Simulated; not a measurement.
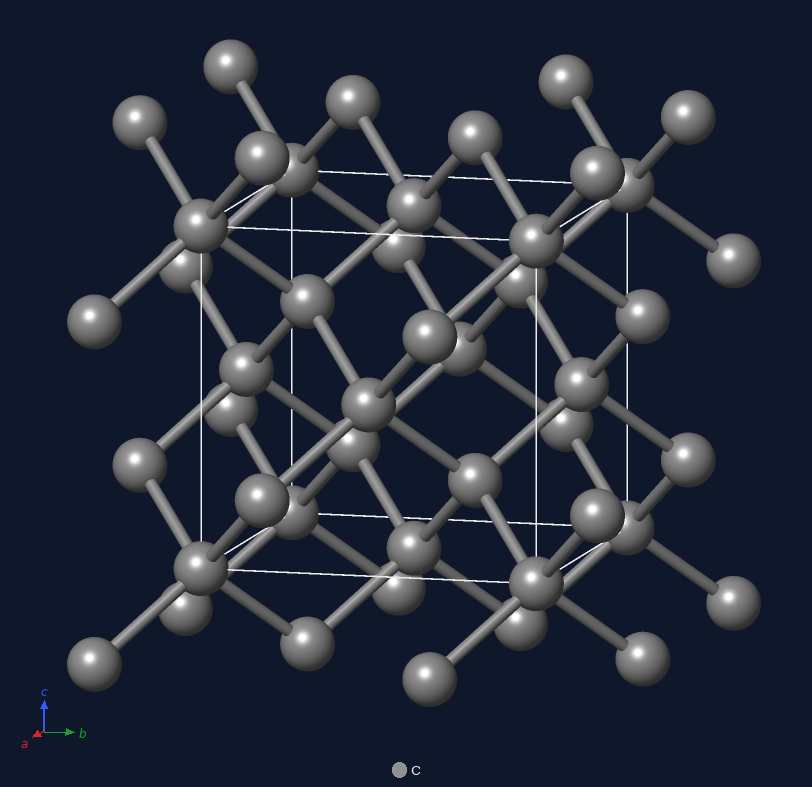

Shown here is a ball-and-stick view of the crystal, taken slightly off an axis. The edges of the conventional unit cell are marked. Atoms just outside the outline that bond to atoms inside are added.

C, diamond, space group Fd-3m (No. 227), a = 3.560 Å, b = 3.560 Å, c = 3.560 Å, α = 90.00°, β = 90.00°, γ = 90.00°. The structure was taken from a structure type filled with this element by a generator (whether the element takes this form wasn't checked). Earlier steps of the study may have refined or changed the cell and positions. An electronic-structure calculation with the program was run on it.

This one geometry was computed with an electronic-structure code (DFT, plane waves, PAW) at three levels of theory: r2SCAN, HSE06 and PBE. It was relaxed beforehand with r2SCAN.

### Which level gives the highest pressure at this volume, and what does that say about its equilibrium volume?

Highest: PBE (4.2 GPa), which points to the largest equilibrium volume. Lowest, with the smallest volume: HSE06 (-5.7 GPa). Levels within 0.5 GPa of each other can't be told apart.

### How does the band gap change with the level of theory?

PBE: a gap of 4.15 eV, indirect; r2SCAN: a gap of 4.36 eV, indirect; HSE06: a gap of 5.30 eV, indirect.

### Collect the results in a table.

| level | cutoff (eV) | k-mesh of the run's cell | gap (eV) | pressure (GPa) |
| --- | --- | --- | --- | --- |
| r2SCAN | 500 | 12×12×12 | 4.36 | 0.0 |
| HSE06 | 420 | 8×8×8 | 5.30 | -5.7 |
| PBE | 420 | 12×12×12 | 4.15 | 4.2 |

Gaps are taken on the k-mesh, the band path or extra points of each run.

Wall times with 2 atoms in the input: PBE single point, 0.36 s; r2SCAN single point, 0.62 s; HSE06 single point, 6.9 s. They ran on 4 threads of Arm Neoverse V1. Launch command: `dft run input.yaml --threads 4 --pin off --max-ram 4608MiB --backend cpu --events-out ev --progress --plain --runs-dir out`. The times give a sense of scale, and aren't a controlled comparison. The hosts were shared, and the program was a development build.
